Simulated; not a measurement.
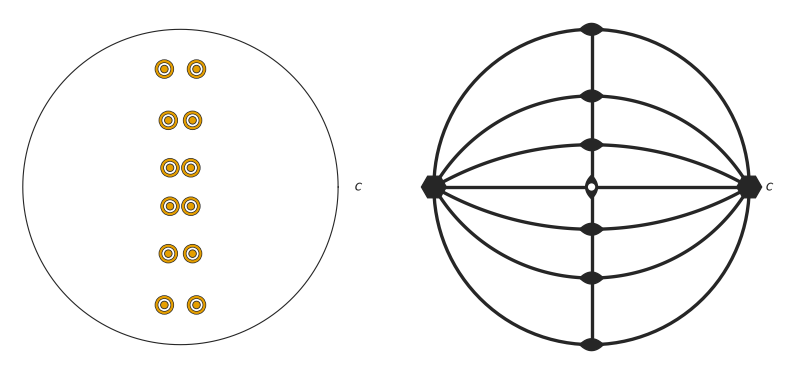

Stereographic projection: filled dots lie in the upper hemisphere, open rings in the lower; heavy lines are mirror planes (a heavy rim: a mirror in the plane of the page); lens, triangle, square and hexagon are 2-, 3-, 4- and 6-fold axes, a lens in an open square is −4, a triangle in an open hexagon −6; thin dashed diameters join the ends of axes that lie in the page; a small open circle marks inversion. The a axis points at the viewer. Left: one general form; right: the symmetry elements. Computed from the symmetry operations of a computed or model structure of composition Ni, which need not be its known form.

### Name the crystal class.

6/mmm (D6h), order 24, hexagonal system: one sixfold axis, six twofold axes, seven mirror planes, an inversion centre.

### Can such a crystal be piezoelectric, pyroelectric or chiral?

It is centrosymmetric, so neither piezoelectric nor pyroelectric; it is not chiral.

Time and hardware: the revPBE relaxation behind this (2 atoms in its input) took 11 min on 2 threads of Intel Xeon Platinum 8488C (Sapphire Rapids). The host was shared with other jobs. The program was a development build.
